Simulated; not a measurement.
**How much does Pb in Co(0001), 2x2 scatter?**

Aim: the resistance that Pb in Co(0001), 2x2 adds to the host.

Calculated with an electronic-structure code; plane-wave DFT, PBE, PAW files, collinear spin; ballistic transport by layer matching (Landauer), zero bias; PAW set soft_1, in the first sound run; inputs show where later runs differ.

### Step 1. Set-up

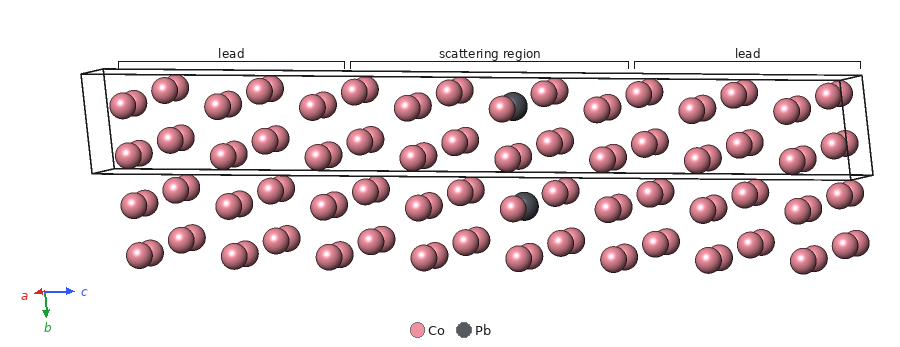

The cell as given, from the side, with the c axis across the page (cobalt pink, lead dark grey). 1×2×1 cells are drawn.

The cell holds 64 atoms: 63 Co and 1 Pb. Cell: a = 5.011 Å, b = 5.011 Å, c = 32.714 Å, α = 90.0°, β = 90.0°, γ = 120.0°. It derives from Co. Regions: lead, 40 atoms (40 Co); scattering region, 24 atoms (23 Co and 1 Pb). The structure is stacked along c, and the current runs across the ab planes.

### Step 2. Transmission at ideal sites

The defect sits in one plane of the supercell, all atoms on ideal sites; the layers about the cell's end are the lead. The mesh across the current, 12×12, is finer than the density's, because channels open and close sharply across the zone. Energies from -0.1 to 0.1 eV in steps of 0.05 eV are too few for the program's thermal sum, so it prints no conductance; for a metal the transmission near the Fermi level serves, at a fraction of the cost.

input.yaml

```yaml
crystal:
  lattice:
    - [5.0108, 0.0, 0.0]
    - [-2.5054, 4.3394800933, 0.0]
    - [0.0, 0.0, 32.7144]
  atoms:
    - { symbol: Co, position: [0.1666666667, 0.3333333333, 0.03125], spin: 2.0 }
    - { symbol: Co, position: [0.1666666667, 0.8333333333, 0.03125], spin: 2.0 }
    - { symbol: Co, position: [0.6666666667, 0.3333333333, 0.03125], spin: 2.0 }
    - { symbol: Co, position: [0.6666666667, 0.8333333333, 0.03125], spin: 2.0 }
    - { symbol: Co, position: [0.3333333333, 0.1666666667, 0.09375], spin: 2.0 }
    - { symbol: Co, position: [0.3333333333, 0.6666666667, 0.09375], spin: 2.0 }
    - { symbol: Co, position: [0.8333333333, 0.1666666667, 0.09375], spin: 2.0 }
    - { symbol: Co, position: [0.8333333333, 0.6666666667, 0.09375], spin: 2.0 }
    - { symbol: Co, position: [0.1666666667, 0.3333333333, 0.15625], spin: 2.0 }
    - { symbol: Co, position: [0.1666666667, 0.8333333333, 0.15625], spin: 2.0 }
    - { symbol: Co, position: [0.6666666667, 0.3333333333, 0.15625], spin: 2.0 }
    - { symbol: Co, position: [0.6666666667, 0.8333333333, 0.15625], spin: 2.0 }
    - { symbol: Co, position: [0.3333333333, 0.1666666667, 0.21875], spin: 2.0 }
    - { symbol: Co, position: [0.3333333333, 0.6666666667, 0.21875], spin: 2.0 }
    - { symbol: Co, position: [0.8333333333, 0.1666666667, 0.21875], spin: 2.0 }
    - { symbol: Co, position: [0.8333333333, 0.6666666667, 0.21875], spin: 2.0 }
    - { symbol: Co, position: [0.1666666667, 0.3333333333, 0.28125], spin: 2.0 }
    - { symbol: Co, position: [0.1666666667, 0.8333333333, 0.28125], spin: 2.0 }
    - { symbol: Co, position: [0.6666666667, 0.3333333333, 0.28125], spin: 2.0 }
    - { symbol: Co, position: [0.6666666667, 0.8333333333, 0.28125], spin: 2.0 }
    - { symbol: Co, position: [0.3333333333, 0.1666666667, 0.34375], spin: 2.0 }
    - { symbol: Co, position: [0.3333333333, 0.6666666667, 0.34375], spin: 2.0 }
    - { symbol: Co, position: [0.8333333333, 0.1666666667, 0.34375], spin: 2.0 }
    - { symbol: Co, position: [0.8333333333, 0.6666666667, 0.34375], spin: 2.0 }
    - { symbol: Co, position: [0.1666666667, 0.3333333333, 0.40625], spin: 2.0 }
    - { symbol: Co, position: [0.1666666667, 0.8333333333, 0.40625], spin: 2.0 }
    - { symbol: Co, position: [0.6666666667, 0.3333333333, 0.40625], spin: 2.0 }
    - { symbol: Co, position: [0.6666666667, 0.8333333333, 0.40625], spin: 2.0 }
    - { symbol: Co, position: [0.3333333333, 0.1666666667, 0.46875], spin: 2.0 }
    - { symbol: Co, position: [0.3333333333, 0.6666666667, 0.46875], spin: 2.0 }
    - { symbol: Co, position: [0.8333333333, 0.1666666667, 0.46875], spin: 2.0 }
    - { symbol: Co, position: [0.8333333333, 0.6666666667, 0.46875], spin: 2.0 }
    - { symbol: Pb, position: [0.1666666667, 0.3333333333, 0.53125] }
    - { symbol: Co, position: [0.1666666667, 0.8333333333, 0.53125], spin: 2.0 }
    - { symbol: Co, position: [0.6666666667, 0.3333333333, 0.53125], spin: 2.0 }
    - { symbol: Co, position: [0.6666666667, 0.8333333333, 0.53125], spin: 2.0 }
    - { symbol: Co, position: [0.3333333333, 0.1666666667, 0.59375], spin: 2.0 }
    - { symbol: Co, position: [0.3333333333, 0.6666666667, 0.59375], spin: 2.0 }
    - { symbol: Co, position: [0.8333333333, 0.1666666667, 0.59375], spin: 2.0 }
    - { symbol: Co, position: [0.8333333333, 0.6666666667, 0.59375], spin: 2.0 }
    - { symbol: Co, position: [0.1666666667, 0.3333333333, 0.65625], spin: 2.0 }
    - { symbol: Co, position: [0.1666666667, 0.8333333333, 0.65625], spin: 2.0 }
    - { symbol: Co, position: [0.6666666667, 0.3333333333, 0.65625], spin: 2.0 }
    - { symbol: Co, position: [0.6666666667, 0.8333333333, 0.65625], spin: 2.0 }
    - { symbol: Co, position: [0.3333333333, 0.1666666667, 0.71875], spin: 2.0 }
    - { symbol: Co, position: [0.3333333333, 0.6666666667, 0.71875], spin: 2.0 }
    - { symbol: Co, position: [0.8333333333, 0.1666666667, 0.71875], spin: 2.0 }
    - { symbol: Co, position: [0.8333333333, 0.6666666667, 0.71875], spin: 2.0 }
    - { symbol: Co, position: [0.1666666667, 0.3333333333, 0.78125], spin: 2.0 }
    - { symbol: Co, position: [0.1666666667, 0.8333333333, 0.78125], spin: 2.0 }
    - { symbol: Co, position: [0.6666666667, 0.3333333333, 0.78125], spin: 2.0 }
    - { symbol: Co, position: [0.6666666667, 0.8333333333, 0.78125], spin: 2.0 }
    - { symbol: Co, position: [0.3333333333, 0.1666666667, 0.84375], spin: 2.0 }
    - { symbol: Co, position: [0.3333333333, 0.6666666667, 0.84375], spin: 2.0 }
    - { symbol: Co, position: [0.8333333333, 0.1666666667, 0.84375], spin: 2.0 }
    - { symbol: Co, position: [0.8333333333, 0.6666666667, 0.84375], spin: 2.0 }
    - { symbol: Co, position: [0.1666666667, 0.3333333333, 0.90625], spin: 2.0 }
    - { symbol: Co, position: [0.1666666667, 0.8333333333, 0.90625], spin: 2.0 }
    - { symbol: Co, position: [0.6666666667, 0.3333333333, 0.90625], spin: 2.0 }
    - { symbol: Co, position: [0.6666666667, 0.8333333333, 0.90625], spin: 2.0 }
    - { symbol: Co, position: [0.3333333333, 0.1666666667, 0.96875], spin: 2.0 }
    - { symbol: Co, position: [0.3333333333, 0.6666666667, 0.96875], spin: 2.0 }
    - { symbol: Co, position: [0.8333333333, 0.1666666667, 0.96875], spin: 2.0 }
    - { symbol: Co, position: [0.8333333333, 0.6666666667, 0.96875], spin: 2.0 }
magnetization:
  spin_polarized: true
kpoints:
  mp_grid: { grid: [5, 5, 1] }
hamiltonian:
  xc: pbe
  pseudopotentials: { kind: paw, paw: { folder: soft_1 } }
scf:
  occupations: { method: fermi_dirac, width: 0.1 }
output:
  transmission: { leads: [[0, 8]], kmesh: [12, 12], e_range: [-0.1, 0.1], de: 0.05 }
  write_potential: true
  write_density: true
  volumetric_format: npy
  elf: true
```

Run with:

```bash
$ dft run input.yaml --threads 4 --pin off --max-ram 15360MiB --backend cpu --events-out ev --progress --plain --runs-dir out
```

Numbers of over 12 decimals in the logs are rounded to 6 here.

Output:

```text
Engine: dft, aarch64-unknown-linux-gnu
Pseudopotentials: kind: paw
Pseudopotential: Co, paw, valence charge 17, recommended cutoff 420 eV (normal), soft_1/Co.paw
Pseudopotential: Pb, paw, valence charge 14, recommended cutoff 420 eV (normal), soft_1/Pb.paw
Functional definition: PBE
  parameter kappa = 0.804
  parameter beta = 0.066725
  exchange = pbe_x(kappa = kappa, mu = beta*pi^2/3)
  correlation = pbe_c(beta = beta)
Crystal: 64 atoms, lattice volume = 711.351 Å³
Basis set: ecut = 420 eV, 14011 PW (Γ)
Bands: 727, of which v1, the nominal top of the filled ones, is band 543 counted from 1 (542 counted from 0)
Symmetry: 12 space group operations
Space group: P-6m2 (ITA 187), of the structure as read, at distance tolerance 8.9e-5 Å
Magnetic group: BNS 187.209 (UNI 1439), of the structure as read, at distance tolerance 8.9e-5 Å
k-points: 5 of 25 (time reversal used)
Non-local potential: Co, projectors of the file, l = 0: 3, l = 1: 2, l = 2: 3, l = 3: 1
Non-local potential: Pb, projectors of the file, l = 0: 2, l = 1: 2, l = 2: 2, l = 3: 1
PAW form: soft (Blöchl's): semilocal exchange-correlation on the pseudo side does not see the compensation charge
PAW one-centre angular grid: Co, 590 points (default); XC on 64 Gauss nodes
PAW one-centre angular grid: Pb, 590 points (default); XC on 64 Gauss nodes
Initial density: superposition of atomic densities (chi_scale 0.1, normalization cell, long waves of neutral atoms (reshape's long-wave potential 3.07 eV rms, cloud 2.72 Å wide))
Starting moments: Σ|m| = 126 μB on 63 of 64 sites
Initial wavefunctions: pseudopotential atomic-orbital guess
Functional: x = pbe(κ = 0.804, μ = 0.219515), c = pbe(β = 0.066725)
SCF iter   1: F=—  HF=-334830.220806 eV  |F-HF|=—  |Δ(HF+E_count)|=         —  Δρ=5.57e-2 (↑4.00e-2 ↓5.57e-2)  dr2=6.03e1  dr2_m=1.51e0  M=108.911 μB ∫|m|=113.712 μB  β_m=0.30  ethr=3.10e-3  ⟨swp⟩=6.0  Hψ=27558  notcnv=0  defer=6
Mixer restart at iter 1: flushing history
preconditioner: auto → Kerker (q_TF=auto, 2.927 Å⁻¹)  [metal: Δε(μ)=0.012 eV  Ē_g=8.646 eV  σ=0.100 eV  W_gap=0.03  n_scr=312 (ndim 8)  ℏωp=33.6 eV  f_vac=0.000  D(μ)=58.24/eV (n_scr^D=646)]
spin=Collinear: Kerker preconditioning applied to the charge; magnetization (m = ρ↑ − ρ↓) channel mixes plain (no charge-response kernel on spin).
SCF iter   2: F=—  HF=-334813.391177 eV  |F-HF|=—  |Δ(HF+E_count)|=    1.68e1  Δρ=2.00e-2 (↑2.00e-2 ↓1.92e-2)  dr2=1.52e1  dr2_m=1.21e0  M=108.567 μB ∫|m|=114.716 μB  β_m=0.32  ethr=3.10e-3  ⟨swp⟩=2.8  Hψ=11367  notcnv=0  defer=1000
SCF iter   3: F=—  HF=-334828.377554 eV  |F-HF|=—  |Δ(HF+E_count)|=    1.50e1  Δρ=2.02e-2 (↑2.02e-2 ↓1.56e-2)  dr2=1.10e1  dr2_m=5.85e-1  M=106.492 μB ∫|m|=113.881 μB  β_m=0.52  ethr=1.40e-3  ⟨swp⟩=2.4  Hψ=8237  notcnv=0  defer=999
SCF iter   4: F=—  HF=-334849.130771 eV  |F-HF|=—  |Δ(HF+E_count)|=    2.08e1  Δρ=1.78e-2 (↑1.78e-2 ↓1.55e-2)  dr2=6.23e0  dr2_m=2.09e-1  M=103.748 μB ∫|m|=112.888 μB  β_m=0.78  ethr=1.01e-3  ⟨swp⟩=3.0  Hψ=11497  notcnv=0  defer=999
SCF iter   5: F=—  HF=-334854.321691 eV  |F-HF|=—  |Δ(HF+E_count)|=    5.19e0  Δρ=5.34e-3 (↑5.34e-3 ↓5.17e-3)  dr2=1.22e0  dr2_m=4.23e-2  M=102.580 μB ∫|m|=112.650 μB  β_m=0.74  ethr=5.74e-4  ⟨swp⟩=3.0  Hψ=12927  notcnv=0  defer=1018
SCF iter   6: F=—  HF=-334854.168439 eV  |F-HF|=—  |Δ(HF+E_count)|=   1.53e-1  Δρ=6.61e-3 (↑2.12e-3 ↓6.61e-3)  dr2=5.87e-1  dr2_m=4.58e-2  M=102.435 μB ∫|m|=112.675 μB  β_m=0.87  ethr=1.13e-4  ⟨swp⟩=2.0  Hψ=12717  notcnv=0  defer=1053
SCF iter   7: F=—  HF=-334854.234708 eV  |F-HF|=—  |Δ(HF+E_count)|=   6.63e-2  Δρ=3.15e-3 (↑1.47e-3 ↓3.15e-3)  dr2=1.60e-1  dr2_m=6.60e-3  M=102.552 μB ∫|m|=112.800 μB  β_m=0.79  ethr=5.41e-5  ⟨swp⟩=2.0  Hψ=8254  notcnv=0  defer=1047
SCF iter   8: F=—  HF=-334854.225910 eV  |F-HF|=—  |Δ(HF+E_count)|=   8.80e-3  Δρ=6.87e-4 (↑4.89e-4 ↓6.87e-4)  dr2=9.86e-3  dr2_m=1.47e-4  M=102.609 μB ∫|m|=112.880 μB  β_m=0.81  ethr=1.47e-5  ⟨swp⟩=2.0  Hψ=10202  notcnv=0  defer=1048
SCF iter   9: F=—  HF=-334854.226139 eV  |F-HF|=—  |Δ(HF+E_count)|=         —  Δρ=8.10e-4 (↑5.23e-4 ↓8.10e-4)  dr2=1.42e-2  dr2_m=2.59e-4  M=102.622 μB ∫|m|=112.898 μB  β_m=0.81  ethr=9.08e-7  ⟨swp⟩=2.4  Hψ=13021  notcnv=0  defer=1050
[...]
SCF iter  13: F=—  HF=-334854.225496 eV  |F-HF|=—  |Δ(HF+E_count)|=   1.78e-5  Δρ=6.47e-5 (↑1.56e-5 ↓6.47e-5)  dr2=1.36e-4  dr2_m=7.83e-6  M=102.627 μB ∫|m|=112.898 μB  β_m=0.52  ethr=8.80e-9  ⟨swp⟩=2.0  Hψ=10110  notcnv=0  defer=1050
SCF iter  14: F=—  HF=-334854.225504 eV  |F-HF|=—  |Δ(HF+E_count)|=   7.39e-6  Δρ=5.87e-5 (↑1.44e-5 ↓5.87e-5)  dr2=5.70e-5  dr2_m=4.75e-6  M=102.627 μB ∫|m|=112.898 μB  β_m=0.58  ethr=8.80e-9  ⟨swp⟩=1.1  Hψ=7271  notcnv=0  defer=1050
SCF iter  15: F=—  HF=-334854.225508 eV  |F-HF|=—  |Δ(HF+E_count)|=   4.45e-6  Δρ=2.04e-5 (↑8.27e-6 ↓2.04e-5)  dr2=1.56e-5  dr2_m=5.36e-7  M=102.626 μB ∫|m|=112.897 μB  β_m=0.58  ethr=5.25e-9  ⟨swp⟩=2.0  Hψ=9505  notcnv=0  defer=1050
SCF iter  16: F=—  HF=-334854.225508 eV  |F-HF|=—  |Δ(HF+E_count)|=   5.69e-7  Δρ=5.72e-6 (↑4.08e-6 ↓5.72e-6)  dr2=7.49e-7  dr2_m=8.49e-8  M=102.626 μB ∫|m|=112.897 μB  β_m=0.79  ethr=1.44e-9  ⟨swp⟩=1.8  Hψ=8019  notcnv=0  defer=1050
SCF iter  17: F=—  HF=-334854.225508 eV  |F-HF|=—  |Δ(HF+E_count)|=   1.23e-7  Δρ=3.56e-6 (↑1.98e-6 ↓3.56e-6)  dr2=3.04e-7  dr2_m=1.68e-8  M=102.626 μB ∫|m|=112.896 μB  β_m=0.86  ethr=6.90e-11  ⟨swp⟩=2.2  Hψ=11727  notcnv=0  defer=1050
SCF iter  18: F=—  HF=-334854.225508 eV  |F-HF|=—  |Δ(HF+E_count)|=   8.50e-9  Δρ=4.11e-6 (↑2.34e-6 ↓4.11e-6)  dr2=4.17e-7  dr2_m=6.94e-9  M=102.626 μB ∫|m|=112.896 μB  β_m=0.64  ethr=2.80e-11  ⟨swp⟩=2.1  Hψ=10851  notcnv=0  defer=1050
SCF iter  19: F=—  HF=-334854.225508 eV  |F-HF|=—  |Δ(HF+E_count)|=   2.61e-8  Δρ=1.18e-6 (↑5.29e-7 ↓1.18e-6)  dr2=4.97e-8  dr2_m=1.43e-9  M=102.626 μB ∫|m|=112.896 μB  β_m=0.82  ethr=2.80e-11  ⟨swp⟩=2.3  Hψ=9473  notcnv=0  defer=1050
SCF iter  20: F=—  HF=-334854.225508 eV  |F-HF|=—  |Δ(HF+E_count)|=   2.79e-9  Δρ=1.28e-6 (↑5.98e-7 ↓1.28e-6)  dr2=6.20e-8  dr2_m=1.18e-9  M=102.626 μB ∫|m|=112.896 μB  β_m=0.72  ethr=4.58e-12  ⟨swp⟩=2.1  Hψ=8993  notcnv=0  defer=1050
SCF iter  21: F=—  HF=-334854.225508 eV  |F-HF|=—  |Δ(HF+E_count)|=  1.75e-10  Δρ=1.81e-6 (↑6.44e-7 ↓1.81e-6)  dr2=3.70e-7  dr2_m=2.52e-9  M=102.626 μB ∫|m|=112.896 μB  β_m=0.57  ethr=4.58e-12  ⟨swp⟩=1.6  Hψ=7869  notcnv=0  defer=1050
SCF iter  22: F=-334854.225508 eV  HF=-334854.225508 eV  |F-HF|=4.53e-8  |Δ(HF+E_count)|=   2.39e-9  Δρ=1.54e-6 (↑3.90e-7 ↓1.54e-6)  dr2=4.69e-8  dr2_m=2.25e-9  M=102.626 μB ∫|m|=112.896 μB  ethr=4.58e-12  ⟨swp⟩=10.3  Hψ=37435  notcnv=0
SCF 1 converged in 22 iterations: F = -334854.225508 eV  dr2 = 4.69e-8
  greatest PAW one-centre occupation: 1.001 electrons in one spin orbital (limit 2), on the Co atom at site 35 (counted from 0), in its partial waves of l = 1
transmission: 160 of 1596 steps passed
transmission: 320 of 1596 steps passed
[...]
transmission: 1596 of 1596 steps passed
some or all of what a close reads of its open shells is tried by no SCF: some or all of their fillings by name were not asked, since the model of its bands would take too long in so large a cell. Whether a lower state lies along it is not known (a run that goes on reads the state that it goes on from)
SCF converged after 22 iterations
Magnetization: 102.6264 μB (593.8132 up, 491.1868 down)
Absolute magnetization: 113.0106 μB (∫|ρ↑−ρ↓|, with the PAW one-centre terms)
Spin contamination: 1.8109 ħ² per cell (⟨S²⟩ above its minimum at these occupations)
Per-site moments (μB) at R_I (Å): [(1.739294, 1.033141), (1.739628, 1.033141), (1.739628, 1.033141), (1.739628, 1.033141), (1.739813, 1.033141), (1.739813, 1.033141), (1.739813, 1.033141), (1.739757, 1.033141), (1.739799, 1.033141), (1.740223, 1.033141), (1.740223, 1.033141), (1.740223, 1.033141), (1.739886, 1.033141), (1.739886, 1.033141), (1.739886, 1.033141), (1.739864, 1.033141), (1.737128, 1.033141), (1.740214,  [...]
Free energy (F): -334854.225508 eV
Harris-Foulkes:  -334854.225508 eV  (|F-HF|=4.53e-8)
Internal energy: -334852.279472 eV  (E = F + TS)
E sigma→0 (E₀):  -334853.252490 eV
Entropy (-TS):   -1.946035 eV (-30.407 meV/atom)
Fermi energy:    18.437798 eV
--- Per-component energies (eV) ---
  E_band       = -15560.032402
  E_kinetic    = 18671.745379
  E_local      = -169779.931411  (includes V_loc(G=0)·N_el)
  E_nonlocal   = 27681.098302
  E_hartree    = 75338.238747
  E_xc         = -6008.678656
  E_vxc        = -7607.309257  (∫ρ·V_xc dr)
  E_paw        = -109412.269685  (= ΣΔE_a)
  E_vpaw       = -35202.115580  (= ΣTr[D̂ρ^β])
  E_aug_tail   = -0.001044  (compensation charges beyond the density's cutoff)
  E_ewald      = -171342.481105
  E_smearing   = -1.946035  (= −TS)
  E_closure    = 0.000000  (closes the sum)
  Σ components = -334854.225508   (vs F -334854.225508, Δ=0.00e0)
--- Band table (eV; the first three rows and the last of 10) ---
  k-point 0 ↑: bands = [... 539 lower, 17.7436, 17.7464, 17.7464, 17.7489, 17.7489, 17.7511, 17.7558, 17.7558, ... 180 higher]
  k-point 1 ↑: bands = [... 539 lower, 17.5909, 17.5911, 17.5919, 17.5965, 17.5967, 17.6034, 17.6060, 17.6120, ... 180 higher]
  k-point 2 ↑: bands = [... 539 lower, 17.3148, 17.3236, 17.3416, 17.3539, 17.3754, 17.3768, 17.4135, 17.4420, ... 180 higher]
  k-point 4 ↓: bands = [... 539 lower, 19.1887, 19.2272, 19.2433, 19.2444, 19.2482, 19.2610, 19.2694, 19.2709, ... 180 higher]
--- Transmission ---
  basis      : 199 plane waves across, 42 finite elements along
  points     : 19, standing for a mesh of 12 x 12
  energies   : 5 from -0.100000 to 0.100000 eV about the Fermi level, 0.050000 eV apart; the leads are filled to 0.000000 eV, and channels, transmission and decay are at 0.000000 eV
  crystal 0  : Co8, at the sites [0, 8], period 4.0893 Å, over 30.67 Å; its Hamiltonian steps by up to 0.9 meV
    offset         : up to 0.0000 Å between an atom of the period and one for which it stands
    channels       : 2.333333e0 up, 5.006944e0 down
    conductance    : none, the energies end too early or step too widely for 300 K: set another output.transmission.e_range or a lower de, or, where they end at an eighth of basis.ecutwfc, a higher one
    slowest decay  : 0.1125 /Å at (0.0000, 0.0000)
  junction   : crystal 0 to crystal 0, 1.35 to 29.97 Å
    transmission   : 1.885476e0 up, 2.442680e0 down
    conductance    : none, the energies end too early or step too widely for 300 K: set another output.transmission.e_range or a lower de, or, where they end at an eighth of basis.ecutwfc, a higher one
```

It took 26 min on 4 threads of Arm Neoverse V1, shared host; peak memory 6.8 GiB; 1.6 h of CPU time.

The column dr2 measures how far the density is from self-consistency, as an energy; F and HF (Harris–Foulkes) agree once it is small.

Numbers from this step:

```
free energy                  : -334854.2255 eV
energy at zero smearing      : -334853.2525 eV
Fermi energy                 : 18.44 eV
magnetization                : 102.6 μB
absolute magnetization       : 113.0 μB
cell area                    : 21.74 Å²
transmission, spin up        : 1.885
transmission, spin down      : 2.443
open channels, spin up       : 2.333
open channels, spin down     : 5.007
step of the lead's potential : 0.9 meV
```

Per spin. Transmission, zone mean against energy, zero at the Fermi level:

```csv
energy (eV),T up,T down
-0.1000,1.89,2.86
-0.0500,1.80,2.70
0.0000,1.89,2.44
0.0500,2.01,2.62
0.1000,2.05,2.70
```

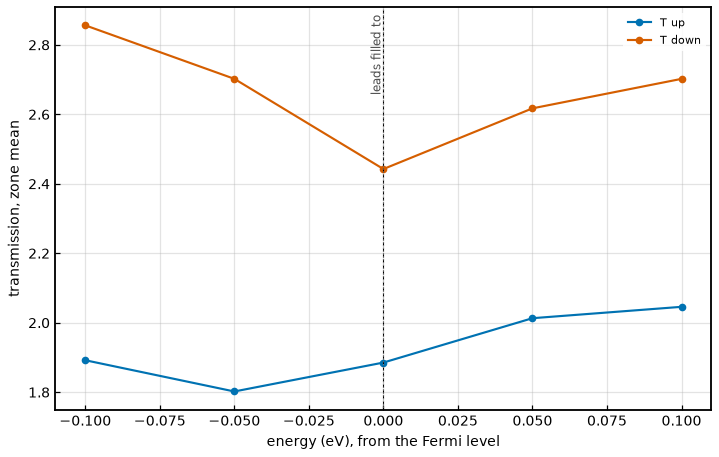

Transmission, zone mean against energy.

Per spin. The open channels, zone mean by energy, zero at the Fermi level:

```csv
energy (eV),lead up,lead down
-0.1000,2.33,5.28
-0.0500,2.33,5.17
0.0000,2.33,5.01
0.0500,2.29,5.22
0.1000,2.29,5.36
```

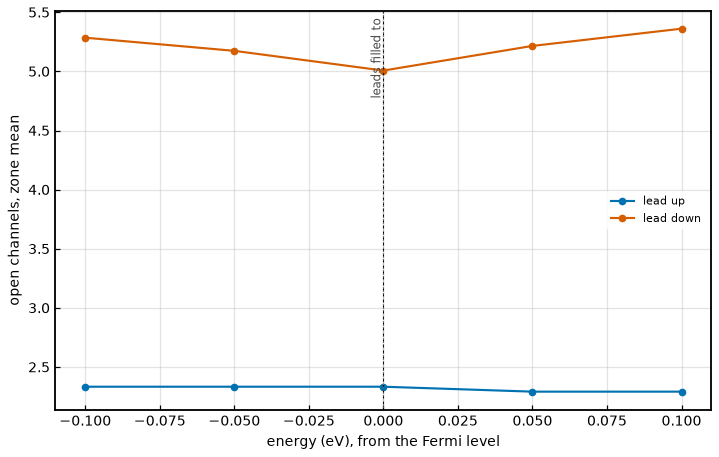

Open channels, zone mean against energy.

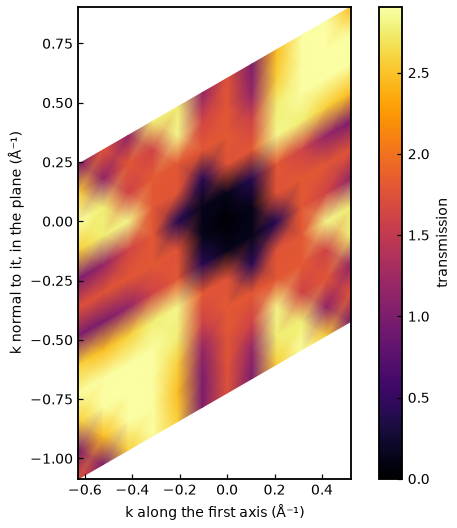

Transmission over k1 and k2. At 0.0000 eV from the Fermi level, spin up.

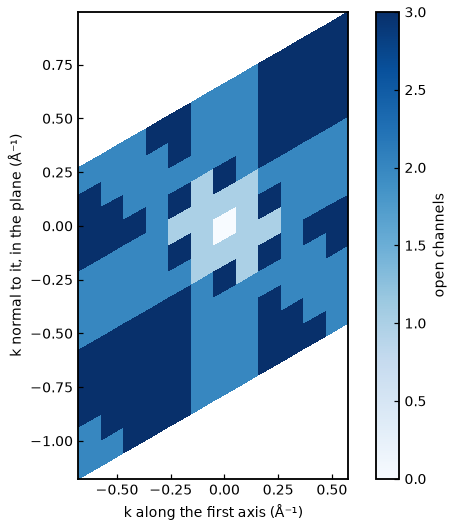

Open channels over k1 and k2. At 0.0000 eV from the Fermi level, spin up.

(Continued in part 2 of 4.)

[Logs are printed without paths, hosts, clocks, repeated set-up lines and the standing remarks that a program may print on its own settings, such as how far it seeks lower states.]

[Hosts, paths, dates, database ids (printed as entryN), source tags and the programs' standing remarks are cut or masked in the printed files.]
